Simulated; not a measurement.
System: CsCl-type BaS, space group Pm-3m, 2 atoms in the cell, relaxed with r2SCAN; cubic a = 3.834 Å. Starting point: PBE, built-in PAW set, no spin polarisation, no spin-orbit coupling, 4×4×4 k mesh, 420 eV cutoff, fixed occupations. Many-body step: G0W0 with empty bands 91, screening cutoff 80 eV and frequency treatment contour deformation.

In PBE the smallest gap over these k points is 1.55 eV, with direct gaps of 1.63 eV at Γ, 2.32 eV at M and 2.33 eV at (0.00, 0.00, 0.25).

What does G0W0 give?

Answer. Over the k points that were corrected, the smallest gap goes from 1.55 eV in PBE (M to Γ) to 2.47 eV in G0W0 (M to Γ), a change of +0.92 eV (+59 %). Counted from the valence top, the lowest empty level moves by +0.92 eV at Γ, +0.96 eV at M and +0.96 eV at (0.00, 0.00, 0.25); over the 6 points that were corrected the shifts run from +0.92 to +1.17 eV: a spread of 0.25 eV on a mean of 1.01 eV, so one scissor shift describes this level only roughly. The top filled level also moves against the valence top, by −0.11 eV at (0.25, 0.25, 0.25). The quasiparticle weight (renormalisation factor) lies between 0.74 and 0.80 for the top filled and first empty levels.

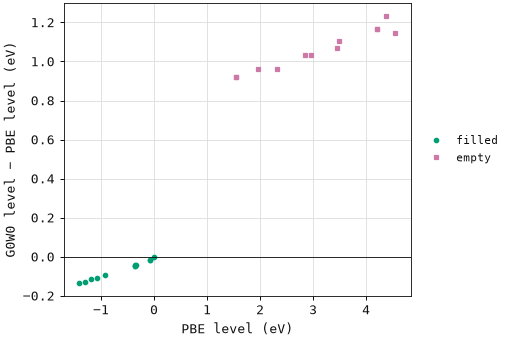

Change of each level from PBE to G0W0 against its PBE energy, both sets counted from their own valence top.

```csv
k point,PBE direct gap (eV),G0W0 direct gap (eV)
Γ,1.63,2.56
M,2.32,3.28
"(0.00, 0.00, 0.25)",2.33,3.33
```

Spin-orbit coupling is left out, which matters for Ba. The k mesh is thin for GW. The usual form of BaS is rocksalt. Bands, cutoffs and mesh are finite, so these values aren't at the basis limit.

The run behind this (2 atoms in its input) took 5.1 s (wall time) on 2 threads of Arm Neoverse V2, with a peak memory of 0.31 GiB. The command was `dft run input.yaml --threads 2 --pin off --max-ram 3686MiB --backend cpu --events-out ev --progress --plain --runs-dir out`. The host was shared with other jobs. The program was a development build.
